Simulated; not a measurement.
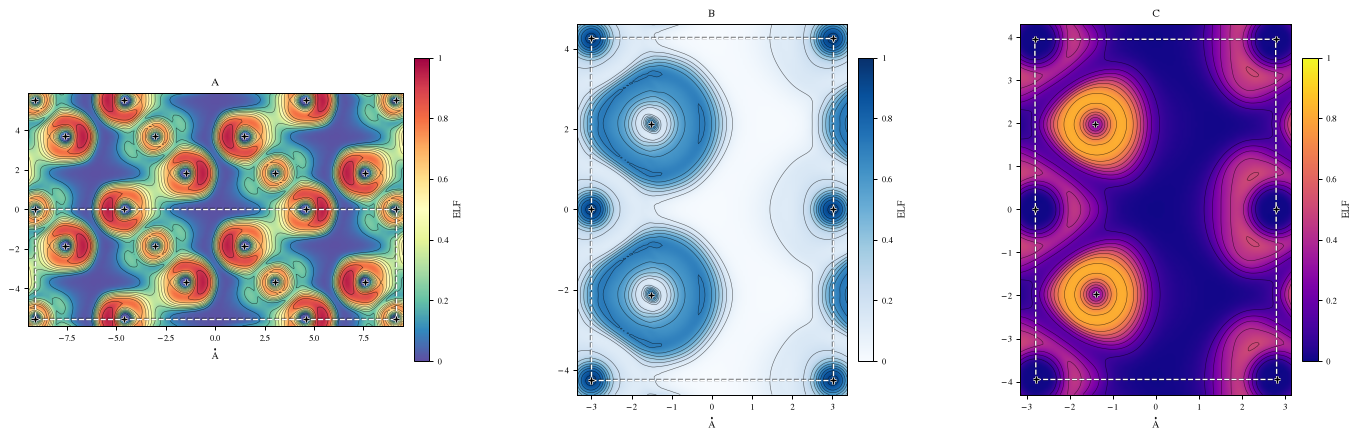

The ELF of 3 systems, each on a plane through atoms (crosses mark nuclei in the plane).

These are results of DFT, HSE06, plane waves, PAW, not measurements.

System 1: PbO, the (011̄) plane of the standardised cell. Space group R3m; started from the zincblende prototype, which need not be the ambient phase; changed on purpose from its base cell (shear 111 strain -0.3%).

System 2: CuI, the (011) plane of the conventional cell. Space group F-43m; started from the zincblende prototype, which need not be the ambient phase; computed without spin polarisation.

System 3: WS2, the (110) plane of the conventional cell. Space group R-3m; started from the CdCl2 (3R octahedral) bulk prototype, which need not be the ambient phase; not relaxed (largest force 0.4 eV/Å).

```
W S
1.0
     3.19719    0.00000    0.00000
    -1.59860    2.76885    0.00000
     0.00000    0.00000   18.26131
W S
3 6
Direct
  0.00000 0.00000 0.00000
  0.66667 0.33333 0.33333
  0.33333 0.66667 0.66667
  0.00000 0.00000 0.24773
  0.66667 0.33333 0.58106
  0.33333 0.66667 0.91440
  0.66667 0.33333 0.08560
  0.33333 0.66667 0.41894
  0.00000 0.00000 0.75227
```

Match each panel to its system.

Panel A is system 3, WS2: the plane holds W and S. W–S (2.42 Å): the ELF peaks at about 0.85 in the valence shell of S, 0.8 Å from its nucleus, and is about 0.40 at the midpoint. Panel B is system 2, CuI: the plane holds Cu and I. Cu–I (2.61 Å): the ELF is about 0.55 at the midpoint. Panel C is system 1, PbO: the plane holds Pb and O. Pb–O (2.42 Å): the ELF is about 0.15 at the midpoint (no shared electron pair shows on this line).

Time and hardware: 3 timed runs behind this (HSE06 single point; inputs of 2 to 3 atoms) took 7.4 to 35 s of wall time each, on 4 threads of various Arm Neoverse and Intel Xeon processors. Launch command: `dft run input.yaml --threads 4 --pin off --max-ram 3686MiB --backend cpu --events-out ev --progress --plain --runs-dir out`. The hosts were shared, and the program was a development build.
